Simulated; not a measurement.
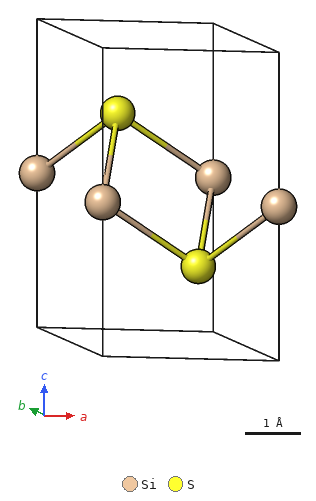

Phonons of solid SiS2 (a generated structure), at the zone centre. Style: ball-and-stick. Shown: the cell of the calculation, slightly off an axis.

All numbers below come from DFT PBE+D3(BJ), scalar-relativistic, plane waves, PAW. Set-up: plane-wave cutoff 420 eV; k-point mesh 12 × 12 × 6; occupations fixed; no spin polarisation.

Frequencies are those without the non-analytic (LO–TO) term.

### Which optical modes does it have, at what frequencies, and is it stable there?

The calculation's cell holds 3 atoms, so there are 6 optical modes, in 4 levels. The optical modes span E_g + E_u + A₁g + A₂u. No level is unstable.

```
level  symmetry  frequency (cm⁻¹)         activity
    1       E_g               235     Raman-active
    2       E_u               354  infrared-active
    3       A₁g               379     Raman-active
    4       A₂u               571  infrared-active
```

The modes drawn as arrows (one member of each degenerate set):

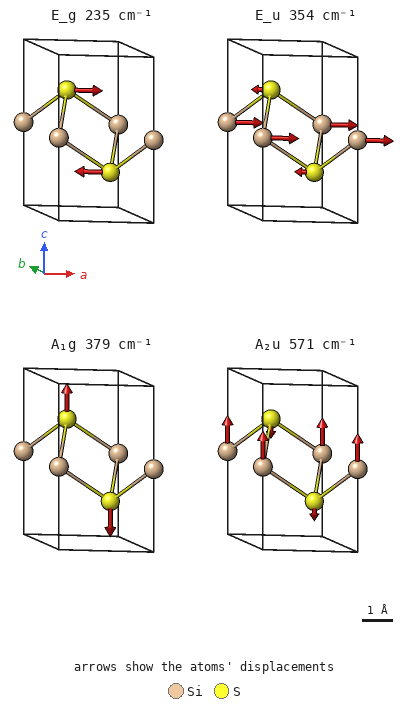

The PBE+D3(BJ) phonon run behind this took 5.8 min (wall time) on one thread of Intel Xeon Platinum 8488C (Sapphire Rapids), with a peak memory of 0.99 GiB. The command was `dft run input.yaml --threads 1 --pin off --max-ram 2048MiB --backend cpu --events-out ev --progress --plain --runs-dir out`. The host was shared, and the program was a development build.
